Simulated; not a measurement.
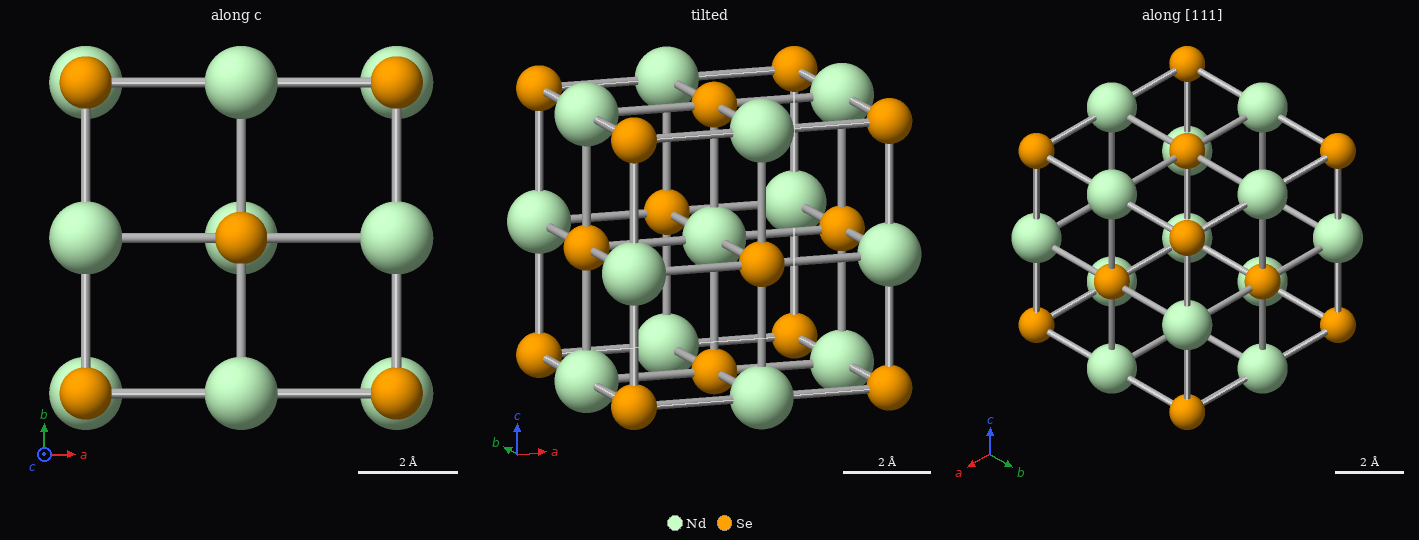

A ball-and-stick rendering, viewed along the c axis, slightly off an axis and along [111]. Lines trace the edges of the conventional unit cell.

The cell is given by a = 6.31 Å, b = 6.31 Å, c = 6.31 Å, α = 90.00°, β = 90.00°, γ = 90.00°.

### Work out the formula from the picture.

NdSe. The cell holds 4 Nd, 4 Se, counting shared atoms by their share.

### Which of the Bravais lattices applies?

Face-centred cubic.

### Identify the space group.

Fm-3m (No. 225), with Nd on 4b and Se on 4a.

### Which textbook structure type do you recognise?

Rock salt (NaCl type).

### Describe the connectivity.

The bonds build a three-dimensional framework.

Starting structure: a structure type known for this compound. Earlier steps of the study may have refined or changed the cell and positions. An electronic-structure calculation with the program was run on it.

Cost: the PBE+U single point behind this (2 atoms in its input) took 54 s on 2 threads (processor not recorded). The program was a development build.
